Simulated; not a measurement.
# Band-structure calculation of HfO$_{2}$

HfO$_{2}$ (P4₂/mnm, 6 atoms in the cell), computed with DFT, r2SCAN, plane waves, PAW, no spin polarisation.

The structure was built on a prototype by a generator. The geometry comes from this level: r2SCAN (a point of a series of strains). It belongs to a series of runs on one base structure; here: uniaxial_z strain -2.0%. Figures and captions count atoms from 1; the log counts them from 0 in places.

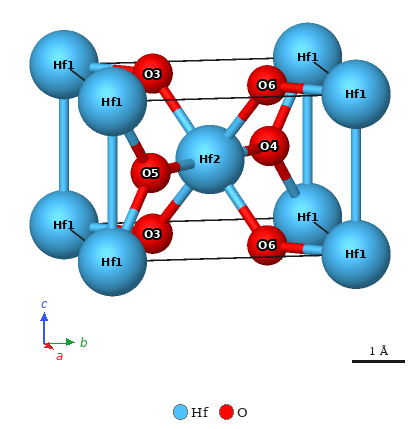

The structure (ball-and-stick view of the cell of the calculation, seen slightly off an axis; atoms are numbered from 1 in the order of the input). An atom can appear more than once, as a periodic image. Near neighbours in the periodic cell (some may lie outside the picture): Hf has 2 Hf at 3.16 Å and 6 O at 2.07 to 2.08 Å; O has 3 Hf at 2.07 to 2.08 Å.

## Key numbers

| quantity | value |
| --- | --- |
| outcome | converged |
| space group (tolerance 0.01 Å) | P4₂/mnm (136) |
| electrons treated | 76 |
| free energy | −33752.5737 eV |
| Fermi energy | 12.324 eV |
| gap on the k-point mesh | 4.53 eV |
| pressure | 5.60 GPa |
| largest force (length of the vector) | under 0.001 eV/Å |
| hardware | 2 threads of AMD EPYC (Zen 3), 1656 GiB of memory available, shared host |
| wall time | 8.2 s (CPU time 16 s) |
| peak memory | 0.72 GiB |

## Remarks

Spin–orbit coupling is left out, which matters for Hf.

## Input
```yaml
crystal:
  lattice:
    - [4.8382821842, 0.0, 0.0]
    - [0.0, 4.8382821842, 0.0]
    - [0.0, 0.0, 3.1556098096]
  atoms:
    - { symbol: Hf, position: [0.0, 0.0, 0.0] }
    - { symbol: Hf, position: [0.5, 0.5, 0.5] }
    - { symbol: O, position: [0.3038258142, 0.3038258142, 0.0] }
    - { symbol: O, position: [0.1961741858, 0.8038258142, 0.5] }
    - { symbol: O, position: [0.8038258142, 0.1961741858, 0.5] }
    - { symbol: O, position: [0.6961741858, 0.6961741858, 0.0] }
kpoints:
  mp_grid: { grid: [6, 6, 8] }
  band_path:
    path:
      - [0.0, 0.0, 0.0]
      - [0.0, 0.5, 0.0]
      - [0.5, 0.5, 0.0]
      - [0.0, 0.0, 0.5]
      - [0.0, 0.5, 0.5]
      - [0.5, 0.5, 0.5]
    npoints: 1
hamiltonian:
  xc: r2scan
scf:
  occupations: { method: fixed }
  n_extra_bands: 5
output:
  forces: true
  stress: true
  eigenvalues: true
  write_density: true
  write_potential: true
  elf: true
  volumetric_format: npy
```

Launched with:
```bash
dft run input.yaml --threads 2 --pin off --max-ram 29491MiB --backend cpu --events-out ev --progress --plain --runs-dir out
```

## What the program printed
```
scf.n_extra_bands = 5 over 38 filled bands (N_el = 76.0): the run solves 43 bands
Engine: dft, x86_64-unknown-linux-gnu
Pseudopotentials: kind: paw
Pseudopotential: Hf, paw, valence charge 26, recommended cutoff 500 eV (meta_gga), Hf.paw
Pseudopotential: O, paw, valence charge 6, recommended cutoff 500 eV (meta_gga), O.paw
Functional definition: r2SCAN
  parameter k0 = 0.174
  parameter k1 = 0.065
  parameter a1 = 4.9479
  exchange = r2scan_x(k0 = k0, k1 = k1, a1 = a1)
  correlation = r2scan_c
Crystal: 6 atoms, lattice volume = 73.870 Å³
Basis set: ecut = 500 eV, 1899 PW (Γ), exchange–correlation on 144×144×96 points (64 copies of the dense FFT grid, shifted against one another)
Bands: 43, of which v1, the nominal top of the filled ones, is band 38 counted from 1 (37 counted from 0)
Symmetry: 16 space group operations
Space group: P42/mnm (ITA 136), of the structure as read, at distance tolerance 4.2e-5 Å
k-points: 50 of 288
Non-local potential: Hf, projectors of the file, l = 0: 3, l = 1: 2, l = 2: 2, l = 3: 3
Non-local potential: O, projectors of the file, l = 0: 2, l = 1: 2, l = 2: 1
PAW form: soft (Blöchl's): semilocal exchange-correlation on the pseudo side does not see the compensation charge
PAW frozen core: Hf, regenerated for the run's functional (the file was generated under x = pbe(κ = 0.804, μ = 0.2195149727645171), c = pbe(β = 0.06672455060314922))
PAW frozen core: O, regenerated for the run's functional (the file was generated under x = pbe(κ = 0.804, μ = 0.2195149727645171), c = pbe(β = 0.06672455060314922))
PAW one-centre angular grid: Hf, 974 points (default); XC on 160 Gauss nodes
PAW one-centre angular grid: O, 302 points (default); XC on 160 Gauss nodes
Initial density: superposition of atomic densities (neutral atoms: chi_scale 0, normalization atom), corrected by the library's trained network
Initial wavefunctions: pseudopotential atomic-orbital guess
Functional: x = r2scan, c = r2scan; τ floored in thin density (d = 2e-4 eV/Å³)
SCF iter   1: F=—  HF=-33752.510231 eV  |F-HF|=—  |Δ(HF+E_count)|=         —  Δρ=1.08e-2  dr2=7.09e-2  dr2_τ=4.10e-1  ethr=1.77e-3  ⟨swp⟩=3.9  Hψ=6389  notcnv=0  defer=117
preconditioner: auto → Resta (q_TF=auto, 2.741 Å⁻¹)  ε∞=5.1  [insulator: Δε(μ)=4.667 eV  Ē_g=18.104 eV  n_scr=30 (ndim 8)  ℏωp=36.7 eV  f_vac=0.090  ε∞_Penn≈5.1]
SCF iter   2: F=—  HF=-33752.575239 eV  |F-HF|=—  |Δ(HF+E_count)|=   6.50e-2  Δρ=5.41e-3  dr2=1.70e-2  dr2_τ=2.82e-3  ethr=9.33e-5  ⟨swp⟩=2.0  Hψ=4554  notcnv=0  defer=146
SCF iter   3: F=—  HF=-33752.573768 eV  |F-HF|=—  |Δ(HF+E_count)|=   1.47e-3  Δρ=3.45e-3  dr2=4.20e-3  dr2_τ=7.92e-4  ethr=2.23e-5  ⟨swp⟩=2.0  Hψ=3500  notcnv=0  defer=150
SCF iter   4: F=—  HF=-33752.573676 eV  |F-HF|=—  |Δ(HF+E_count)|=   9.22e-5  Δρ=8.58e-4  dr2=4.69e-4  dr2_τ=8.74e-5  ethr=5.53e-6  ⟨swp⟩=2.0  Hψ=3469  notcnv=0  defer=150
SCF iter   5: F=—  HF=-33752.573695 eV  |F-HF|=—  |Δ(HF+E_count)|=   1.99e-5  Δρ=2.13e-4  dr2=1.95e-5  dr2_τ=2.84e-6  ethr=6.17e-7  ⟨swp⟩=2.0  Hψ=3853  notcnv=0  defer=139
SCF iter   6: F=—  HF=-33752.573700 eV  |F-HF|=—  |Δ(HF+E_count)|=   4.37e-6  Δρ=5.66e-5  dr2=1.90e-6  dr2_τ=2.61e-7  ethr=2.57e-8  ⟨swp⟩=2.0  Hψ=2727  notcnv=0  defer=51
SCF iter   7: F=—  HF=-33752.573700 eV  |F-HF|=—  |Δ(HF+E_count)|=   2.29e-8  Δρ=1.53e-5  dr2=2.09e-7  dr2_τ=1.60e-8  ethr=2.50e-9  ⟨swp⟩=2.0  Hψ=3600  notcnv=0  defer=51
SCF iter   8: F=-33752.573700 eV  HF=-33752.573700 eV  |F-HF|=2.48e-9  |Δ(HF+E_count)|=   1.11e-9  Δρ=2.14e-6  dr2=4.90e-9  dr2_τ=4.13e-10  ethr=1.32e-10  ⟨swp⟩=13.5  Hψ=15163  notcnv=0
SCF 1 converged in 8 iterations: F = -33752.573700 eV  dr2 = 4.90e-9
  greatest PAW one-centre occupation: 0.999 electrons in one spin orbital (limit 2), on the Hf atom at site 1 (counted from 0), in its partial waves of l = 3
NSCF: frozen V_eff on 6 k-points
SCF converged after 8 iterations
Free energy (F): -33752.573700 eV
Harris-Foulkes:  -33752.573700 eV  (|F-HF|=2.48e-9)
Internal energy: -33752.573700 eV  (E = F + TS)
E sigma→0 (E₀):  -33752.573700 eV
Fermi energy:    12.324483 eV
--- Per-component energies (eV) ---
  E_band       = -152.958374
  E_kinetic    = 1551.169786
  E_local      = -12957.661025  (includes V_loc(G=0)·N_el)
  E_nonlocal   = -2303.229559
  E_hartree    = 5908.711117
  E_xc         = -861.899715
  E_vxc        = -1011.001789  (∫ρ·V_xc dr)
  E_paw        = -14545.564300  (= ΣΔE_a)
  E_vpaw       = 2694.543740  (= ΣTr[D̂ρ^β])
  E_aug_tail   = 0.004129  (compensation charges beyond the density's cutoff)
  E_vtau       = 55.790000  (kinetic-family band-sum trace: ∫τ·v_τ [+ j·A + Jᵃ·Aᵃ] dr)
  E_ewald      = -10544.619413
  E_core_change = 0.515280  (= ΣΔE_core)
  E_smearing   = -0.000000  (= −TS)
  E_closure    = -0.000000  (closes the sum)
  Σ components = -33752.573700   (vs F -33752.573700, Δ=0.00e0)
--- Forces (eV/Å), atoms counted from 1 ---
  atom   1  Hf     0.00000000    -0.00000000     0.00000000
  atom   2  Hf     0.00000000     0.00000000     0.00000000
  atom   3  O     -0.00003992    -0.00003992     0.00000000
  atom   4  O      0.00003992    -0.00003992     0.00000000
  atom   5  O     -0.00003992     0.00003992     0.00000000
  atom   6  O      0.00003992     0.00003992     0.00000000
  max |Σ_I F_I| component: 1.73e-18 eV/Å
--- Stress (GPa, compression-positive) ---
        3.241390       0.000000       0.000000
        0.000000       3.241390       0.000000
        0.000000       0.000000      10.314548
  P = ⅓ Tr σ = 5.5991 GPa (55.991 kbar)
--- Band table (eV; the first three rows and the last of 50) ---
  k-point 0: bands = ["-49.4775", "-49.4665", "-17.8290", "-17.8290", "-17.4887", "-17.4887", "-17.3495", "-17.2869", "-6.3500", "-5.5960", "-4.4261", "-4.4261", "2.1625", "2.1625", "2.1770", "2.2190", "2.2241", "2.2241", "2.2346", "2.2346", "2.2549", "2.2617", "2.2738", "2.2818", "2.3560", "2.3560", "6.7505", "7.1782", "7.8903", "8.7641", "8.7641", "10.4405", "10.4405", "10.8001", "11.7018", "11.8901", "11.8901", "12.3245", "16.8544", "17.1036", "18.2159", "18.6747", "18.6747"]
  k-point 1: bands = ["-49.4732", "-49.4630", "-17.7968", "-17.7968", "-17.4852", "-17.4852", "-17.4623", "-17.4074", "-6.1530", "-5.4502", "-4.5442", "-4.5442", "2.1689", "2.1689", "2.1834", "2.2205", "2.2270", "2.2270", "2.2352", "2.2352", "2.2515", "2.2568", "2.2698", "2.2703", "2.3429", "2.3429", "7.0273", "7.3896", "8.0620", "8.7127", "8.7127", "10.3348", "10.6552", "10.6552", "11.1479", "11.6943", "11.6943", "12.2274", "17.1957", "17.5817", "18.0939", "18.5828", "18.5828"]
  k-point 2: bands = ["-49.4625", "-49.4547", "-17.7227", "-17.7143", "-17.7143", "-17.6853", "-17.4804", "-17.4804", "-5.6727", "-5.1220", "-4.8252", "-4.8252", "2.1858", "2.1858", "2.2053", "2.2172", "2.2316", "2.2316", "2.2386", "2.2386", "2.2431", "2.2453", "2.2454", "2.2735", "2.3121", "2.3121", "7.7430", "7.8914", "8.5592", "8.7339", "8.7339", "9.3819", "10.0884", "10.9750", "10.9750", "11.2155", "11.2155", "11.8693", "17.9097", "17.9241", "18.5295", "18.6116", "18.6116"]
  k-point 49: bands = ["-49.4452", "-49.4452", "-18.0571", "-18.0571", "-17.5608", "-17.5608", "-17.5145", "-17.5145", "-5.2668", "-5.2668", "-4.7699", "-4.7699", "2.2117", "2.2117", "2.2252", "2.2252", "2.2326", "2.2326", "2.2335", "2.2335", "2.2414", "2.2414", "2.2646", "2.2646", "2.2823", "2.2823", "8.2178", "8.2178", "8.2856", "8.2856", "9.2064", "9.2064", "10.1523", "10.1523", "11.2238", "11.2238", "11.8439", "11.8439", "18.1078", "18.1078", "18.7504", "18.7504", "19.7401"]
```

## File bands.tsv
```
# k_distance	band_0	band_1	band_2	band_3	band_4	band_5	band_6	band_7	band_8	band_9	band_10	band_11	band_12	band_13	band_14	band_15	band_16	band_17	band_18	band_19	band_20	band_21	band_22	band_23	band_24	band_25	band_26	band_27	band_28	band_29	band_30	band_31	band_32	band_33	band_34	band_35	band_36	band_37	band_38	band_39	band_40	band_41	band_42
# fermi_ev = 12.324483
# lock_threshold_ev = 1e-6
# [0, 0, 0] at k_distance = 0.000000
# [0, 0.5, 0] at k_distance = 0.649320
# [0.5, 0.5, 0] at k_distance = 1.298640
# [0, 0, 0.5] at k_distance = 2.653028
# [0, 0.5, 0.5] at k_distance = 3.302348
# [0.5, 0.5, 0.5] at k_distance = 3.951668
# levels_relative_to = fermi_ev
# free_energy_ev = -33752.573700
# largest_residual_norms_ev = 1.263e-3 1.122e-3 3.084e-4 2.616e-3 1.911e-4 1.327e-3 1.133e-3 1.513e-3 5.725e-4 6.710e-4 8.632e-4 9.920e-4 5.817e-4 7.473e-4 6.218e-4 5.417e-4 4.850e-4 5.889e-4 5.367e-4 5.711e-4 9.646e-4 6.227e-4 4.944e-4 5.624e-4 6.903e-4 7.381e-4 1.009e-3 1.273e-3 9.444e-4 1.075e-3 1.141e-3 1.192e-3 1.182e-3 1.361e-3 1.570e-3 1.703e-3 9.901e-4 1.485e-3 1.123e-3 1.361e-3 1.189e-3 2.240e-3 1.117e-3
0.000000	-61.802024	-61.791018	-30.153512	-30.153512	-29.813191	-29.813191	-29.673960	-29.611390	-18.674463	-17.920439	-16.750563	-16.750563	-10.161945	-10.161945	-10.147464	-10.105516	-10.100338	-10.100338	-10.089879	-10.089879	-10.069560	-10.062790	-10.050701	-10.042703	-9.968520	-9.968520	-5.573970	-5.146236	-4.434202	-3.560341	-3.560341	-1.883974	-1.883974	-1.524357	-0.622671	-0.434360	-0.434360	0.000000	4.529930	4.779144	5.891450	6.350190	6.350190
0.649320	-61.796500	-61.796500	-30.045181	-30.045181	-29.934969	-29.934969	-29.642617	-29.642617	-17.926865	-17.926865	-17.183183	-17.183183	-10.122430	-10.122430	-10.115792	-10.115792	-10.104544	-10.104544	-10.096487	-10.096487	-10.066026	-10.066026	-10.062899	-10.062899	-10.052519	-10.052519	-4.289520	-4.289520	-3.458916	-3.458916	-2.893759	-2.893759	-2.788311	-2.788311	-1.340763	-1.340763	-0.649812	-0.649812	5.244887	5.244887	6.979141	6.979141	7.206010
1.298640	-61.796475	-61.796475	-30.174822	-30.174822	-29.800042	-29.800042	-29.642424	-29.642424	-18.233955	-18.233955	-16.813277	-16.813277	-10.161688	-10.161688	-10.127586	-10.127586	-10.098552	-10.098552	-10.080875	-10.080875	-10.065858	-10.065858	-10.045537	-10.045537	-9.996662	-9.996662	-5.362912	-5.362912	-3.632836	-3.632836	-2.340552	-2.340552	-1.840576	-1.840576	-1.029972	-1.029972	-0.803167	-0.803167	4.748640	4.748640	6.411839	6.411839	7.383700
2.653028	-61.769676	-61.769676	-30.383206	-30.383206	-29.880751	-29.880751	-29.836248	-29.836248	-17.538089	-17.538089	-17.166863	-17.166863	-10.114545	-10.114545	-10.101415	-10.101415	-10.093674	-10.093674	-10.087601	-10.087601	-10.083867	-10.083867	-10.059858	-10.059858	-10.045883	-10.045883	-4.066478	-4.066478	-3.246502	-3.246502	-3.168809	-3.168809	-2.197747	-2.197747	-2.067814	-2.067814	-0.986307	-0.986307	6.241659	6.241659	6.670238	6.670238	7.076853
3.302348	-61.769654	-61.769654	-30.418763	-30.418763	-29.846947	-29.846947	-29.829884	-29.829884	-17.969449	-17.969449	-16.687194	-16.687194	-10.130314	-10.130314	-10.104832	-10.104832	-10.093817	-10.093817	-10.087651	-10.087651	-10.079556	-10.079556	-10.072822	-10.072822	-9.990966	-9.990966	-4.747411	-4.747411	-3.770843	-3.770843	-2.383112	-2.383112	-1.799397	-1.799397	-1.709956	-1.709956	-0.898759	-0.898759	4.800350	4.800350	7.192942	7.192942	7.630224
3.951668	-61.769633	-61.769633	-30.381590	-30.381590	-29.885281	-29.885281	-29.839000	-29.839000	-17.591285	-17.591285	-17.094405	-17.094405	-10.112747	-10.112747	-10.099272	-10.099272	-10.091876	-10.091876	-10.091031	-10.091031	-10.083117	-10.083117	-10.059928	-10.059928	-10.042155	-10.042155	-4.106654	-4.106654	-4.038894	-4.038894	-3.118080	-3.118080	-2.172189	-2.172189	-1.100716	-1.100716	-0.480555	-0.480555	5.783329	5.783329	6.425953	6.425953	7.415655
```

## File rho_z.tsv
```
# z_ang	rho[e/angstrom^3]
# format = dft-planar-average/11
# lattice	4.838282184	0.000000000	0.000000000
# lattice	0.000000000	4.838282184	0.000000000
# lattice	0.000000000	0.000000000	3.155609810
# sites	6
# site	72	0.000000000	0.000000000	0.000000000
# site	72	2.419141092	2.419141092	1.577804905
# site	8	1.469995024	1.469995024	0.000000000
# site	8	0.949146068	3.889136116	1.577804905
# site	8	3.889136116	0.949146068	1.577804905
# site	8	3.368287160	3.368287160	0.000000000
0.000000	1.753842e0
0.131484	1.642257e0
0.262967	1.349916e0
0.394451	9.841854e-1
0.525935	6.632911e-1
0.657419	4.600778e-1
0.788902	3.927849e-1
0.920386	4.600778e-1
1.051870	6.632911e-1
1.183354	9.841854e-1
1.314837	1.349916e0
1.446321	1.642257e0
1.577805	1.753842e0
1.709289	1.642257e0
1.840772	1.349916e0
1.972256	9.841854e-1
2.103740	6.632911e-1
2.235224	4.600778e-1
2.366707	3.927849e-1
2.498191	4.600778e-1
2.629675	6.632911e-1
2.761159	9.841854e-1
2.892642	1.349916e0
3.024126	1.642257e0
```

## File v_z.tsv
```
# z_ang	v_es[eV]	v_tot[eV]
# format = dft-planar-average/11
# xc	r2scan
# density_cutoff_ev	2000
# datasets	Hf=:simpson_from_first_knot:soft:shift=0	O=:simpson_from_first_knot:soft:shift=0
# lattice	4.838282184	0.000000000	0.000000000
# lattice	0.000000000	4.838282184	0.000000000
# lattice	0.000000000	0.000000000	3.155609810
# sites	6
# site	72	0.000000000	0.000000000	0.000000000
# site	72	2.419141092	2.419141092	1.577804905
# site	8	1.469995024	1.469995024	0.000000000
# site	8	0.949146068	3.889136116	1.577804905
# site	8	3.889136116	0.949146068	1.577804905
# site	8	3.368287160	3.368287160	0.000000000
0.000000	5.970183e0	-7.120533e0
0.131484	6.286353e0	-6.689719e0
0.262967	7.185713e0	-5.341954e0
0.394451	8.477569e0	-3.318332e0
0.525935	1.001406e1	-1.052458e0
0.657419	1.137910e1	8.582588e-1
0.788902	1.188498e1	1.578432e0
0.920386	1.137910e1	8.582588e-1
1.051870	1.001406e1	-1.052458e0
1.183354	8.477569e0	-3.318332e0
1.314837	7.185713e0	-5.341954e0
1.446321	6.286353e0	-6.689719e0
1.577805	5.970183e0	-7.120533e0
1.709289	6.286353e0	-6.689719e0
1.840772	7.185713e0	-5.341954e0
1.972256	8.477569e0	-3.318332e0
2.103740	1.001406e1	-1.052458e0
2.235224	1.137910e1	8.582588e-1
2.366707	1.188498e1	1.578432e0
2.498191	1.137910e1	8.582588e-1
2.629675	1.001406e1	-1.052458e0
2.761159	8.477569e0	-3.318332e0
2.892642	7.185713e0	-5.341954e0
3.024126	6.286353e0	-6.689719e0
```

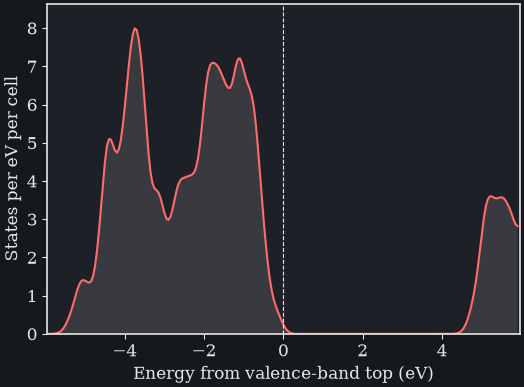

Density of states (the curve is built from the levels of the k mesh with Gaussians 0.3 eV wide, which also blur the band edges), with energies from the valence-band top. There is a gap of 4.53 eV on the k-point mesh. Small ripples come from the finite k-point mesh.

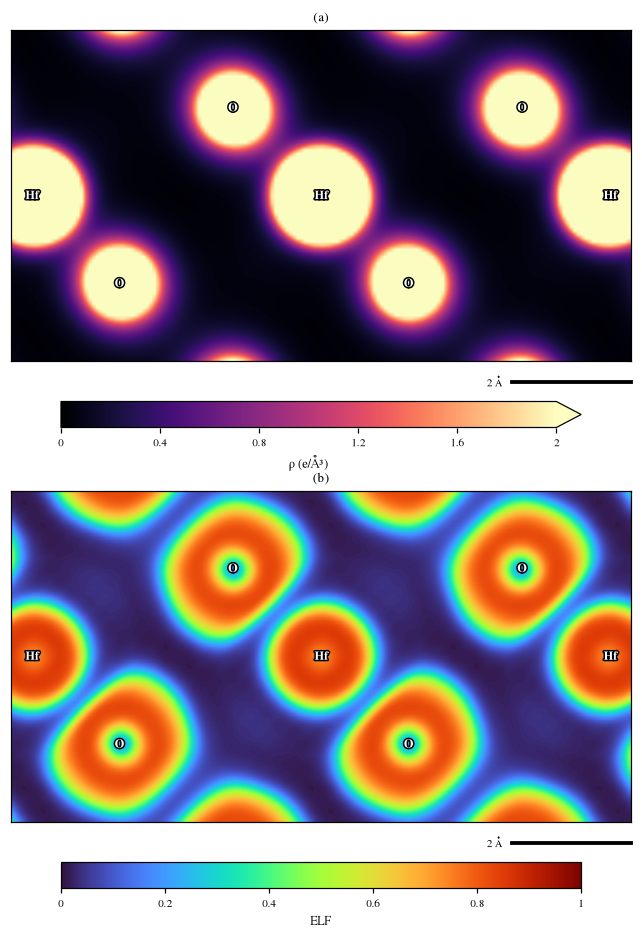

(a) valence charge density (pseudo); (b) electron localisation function on the (001) plane of the conventional cell. The section cuts through Hf and O sites. Hf–O (2.08 Å): ρ is about 0.76 e/Å³ halfway; the ELF peaks at about 0.85 in the valence shell of O, 0.6 Å from its nucleus, and drops to about 0.15 between the two atoms. Away from the nuclei the density in this plane falls to 0.03 e/Å³ at its lowest. The strong features right at Hf lie inside the PAW spheres (semicore, d or f shells) and say nothing about bonding. In a PAW calculation such maps are meaningful between the atoms, not at the nuclei.

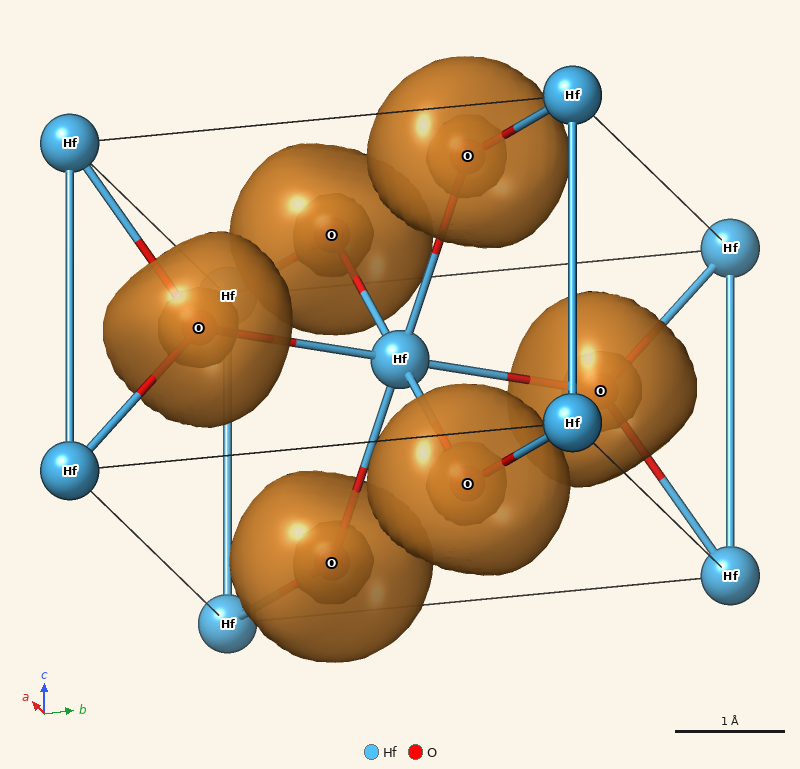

Isosurface of the electron localisation function at 0.7 (orange), seen at an oblique angle. Only the valence region is drawn (cores and ρ < 0.01 e/Å³ removed). Sticks mark near contacts. The outline is the cell set on symmetry axes. Along the contacts the grid gives the following. Hf–O (2.07 Å): the ELF peaks at about 0.80 in the valence shell of O, 0.6 Å from its nucleus, and drops to about 0.15 between the two atoms. Hf–Hf (3.16 Å): the ELF is about 0.10 at the midpoint.
